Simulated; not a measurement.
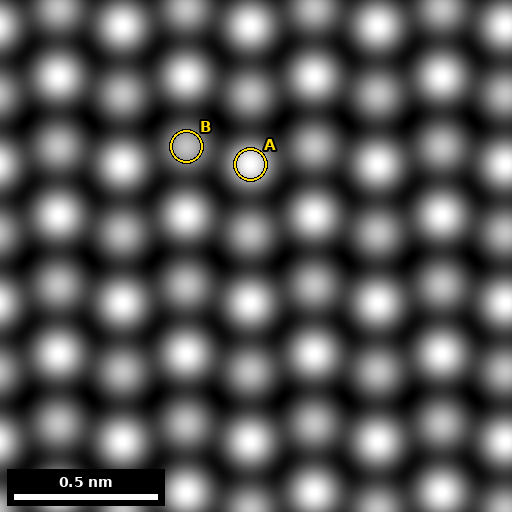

iDPC-like image of NbIr (Pmma, No. 51) along [010]. Simulated as the projected potential of neutral atoms (B = 0.3 Å²) blurred by a 1.21 Å probe, the thin-sample limit of integrated differential phase contrast. The display is stretched by a gamma of 0.8; percentages refer to the linear signal. Structure: the geometry relaxed (final pressure about 21 GPa) with DFT, PAW plane waves, r2scan; the starting structure was generated, so it need not be a known form of this composition.

```cif
data_structure
_symmetry_space_group_name_H-M 'Pmma'
_symmetry_Int_Tables_number 51
_cell_length_a 4.4523
_cell_length_b 2.7665
_cell_length_c 4.8293
_cell_angle_alpha 90.000
_cell_angle_beta 90.000
_cell_angle_gamma 90.000
_cell_volume 59.48
loop_
_atom_site_label
_atom_site_type_symbol
_atom_site_symmetry_multiplicity
_atom_site_Wyckoff_symbol
_atom_site_fract_x
_atom_site_fract_y
_atom_site_fract_z
_atom_site_occupancy
Ir1 Ir 2 f 0.25000 0.50000 0.68328 1
Nb1 Nb 2 e 0.25000 0.00000 0.18862 1
```

Q: Assign the marked columns.

A: Ir (1 Ir per 2.77 Å along the beam; the brightest kind). B: Nb (1 Nb per 2.77 Å along the beam; about 70 % of the brightest peak). Brightness is counted from the darkest point of the image.

The run behind this (4 atoms in its input) took 70 s of wall time on 2 threads of Arm Neoverse V1. The command was `dft run input.yaml --threads 2 --pin off --max-ram 3584MiB --backend cpu --events-out ev --progress --plain --runs-dir out`. The host was shared with other jobs. The program was a development build.
